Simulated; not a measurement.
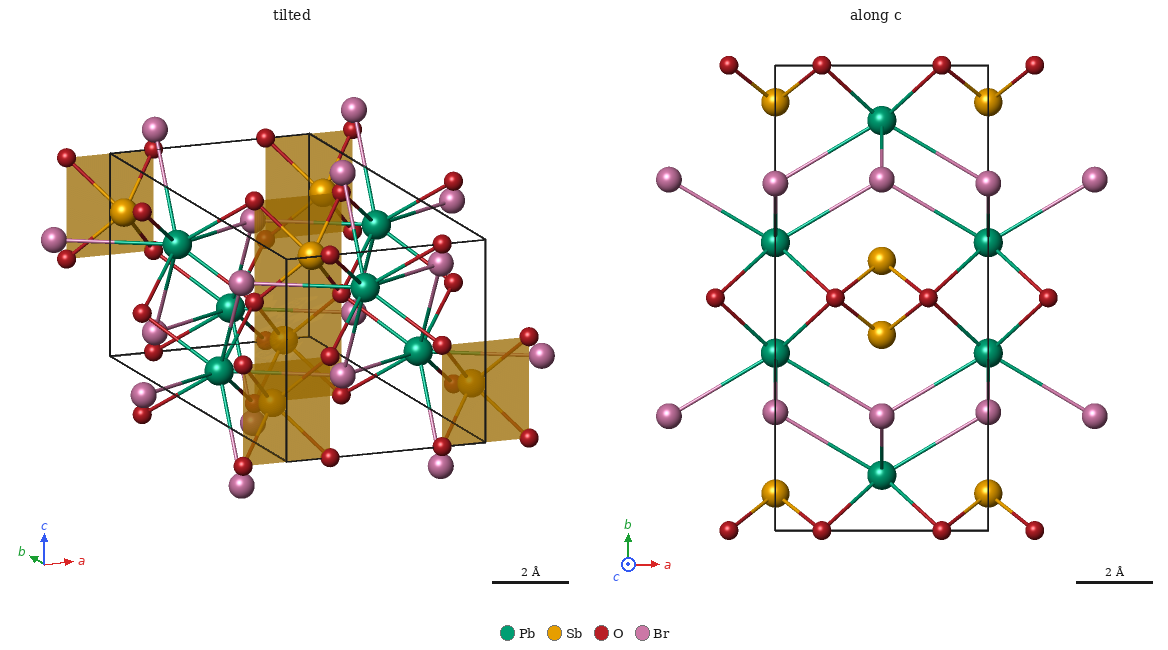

Structure drawing (polyhedral), viewed slightly off an axis and along the c axis. The wireframe shows the conventional unit cell. A few atoms beyond the faces are included. Cell: a = 5.67 Å, b = 12.40 Å, c = 5.52 Å, α = 90.00°, β = 90.00°, γ = 90.00°.

Provenance: a generated cell, made by putting these elements into a known structure type (the compound may or may not exist in this form); not relaxed. A calculation with the program used it as input.

### Caption:

The structure is one of SbPbBrO2. The lattice is base-centred orthorhombic and the space group Cmcm (No. 63). Content of the cell: 4 Sb, 4 Pb, 4 Br, 8 O (Z = 4). Pb is coordinated by four O and four Br (about 2.6 Å to O, 3.2 to 3.3 Å to Br). Each Sb is bonded to four O at about 2.1 Å. Around each O lie two Pb and two Sb in a distorted tetrahedral arrangement (about 2.6 Å to Pb, 2.1 Å to Sb). Br is linked to four Pb in a distorted tetrahedral arrangement at about 3.2 to 3.3 Å. The bonds build a three-dimensional framework.

Method used: DFT, PAW plane waves, PBE. It ran with 420 eV cutoff, k-points about 0.24 Å⁻¹ apart, cold smearing of 0.094 eV, no spin polarisation.

### How large a gap does the method give, if there is one?

A semiconductor at this level, with a gap of 1.75 eV on the k-mesh.

### What charge does Bader's analysis assign to each element?

Sb +1.82 e; Pb +1.30 e; Br -0.66 e; O -1.23 e.

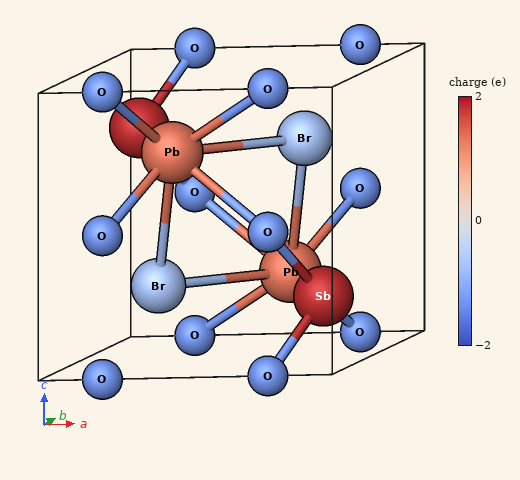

The atoms coloured by those charges. The run's cell of 10 atoms is drawn, so axes and origin can differ from the first picture.

### Has the structure come to rest?

No. The largest force is 0.85 eV/Å, on O. The pressure is 3.9 GPa, so the cell would expand. The stress isn't hydrostatic: its largest component is 5.2 GPa in size.

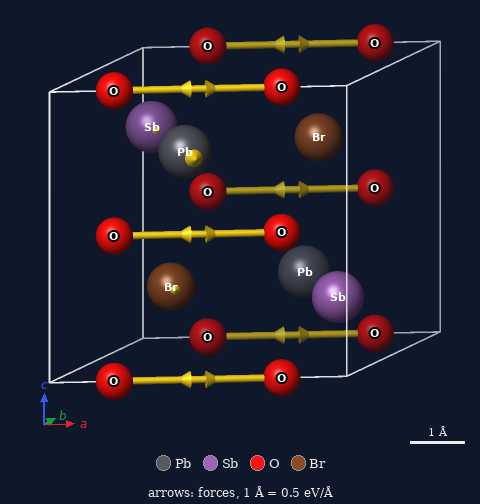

The forces as arrows. The run's cell of 10 atoms is drawn, so axes and origin can differ from the first picture.

The run behind this (10 atoms in its input) needed 92 s (wall time) on one thread (processor not recorded). The program was a development build.
